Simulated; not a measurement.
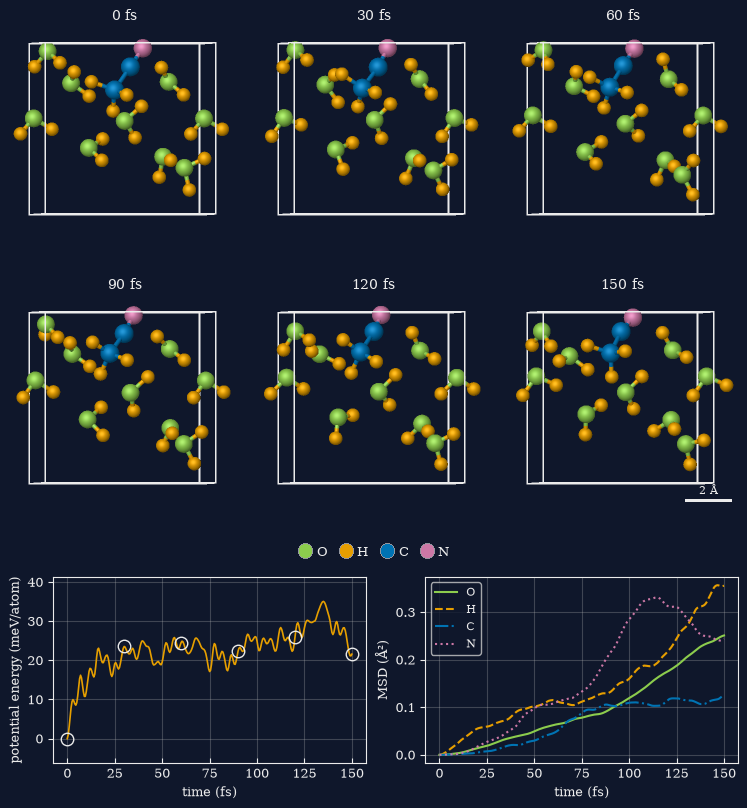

First-principles dynamics of a periodic cell with 8 H2O + 1 CH3CN at 0.723 g/cm³, 150 fs long. Frames and the history of the run. The picture is a ball-and-stick view of the simulation cell, seen from a free direction.

All numbers below come from DFT PBE, scalar-relativistic, plane waves, PAW. Settings: plane-wave cutoff 420 eV; k-point mesh 1 × 1 × 1; Fermi-Dirac smearing 0.05 eV; low-accuracy preset; Langevin thermostat (NVT); set temperature 250 K; time step 0.5 fs; friction 0.02 per fs.

Question: What do the frames and curves show?

Answer: The mean temperature in the second half is 267 K (standard deviation 23 K). The potential energy still changes at the end, so equilibrium isn't shown. The potential energy in the second half lies on average 25.6 meV per atom above the first frame. In the second half of the run the atoms are, in the root-mean-square, this far from where they began (common drift taken out): N 0.51 Å, H 0.46 Å, O 0.40 Å, C 0.33 Å. The heavy atoms stay within a fraction of a molecule's size of their starting places; so short a run doesn't tell a liquid from a solid.

Limits of the set-up: the program's low-accuracy preset was used; the periodic images lie only 7.5 Å apart, so the values are limited by the cell's size.

The PBE dynamics run behind this (30 atoms in its input) needed 7.8 min on one thread of Intel Xeon Platinum 8488C (Sapphire Rapids), with a peak memory of 0.5 GiB. Command: `dft run input.yaml --threads 1 --pin off --max-ram 3072MiB --backend cpu --events-out ev --progress --plain --runs-dir out`. The host was shared with other jobs. The program was a development build.
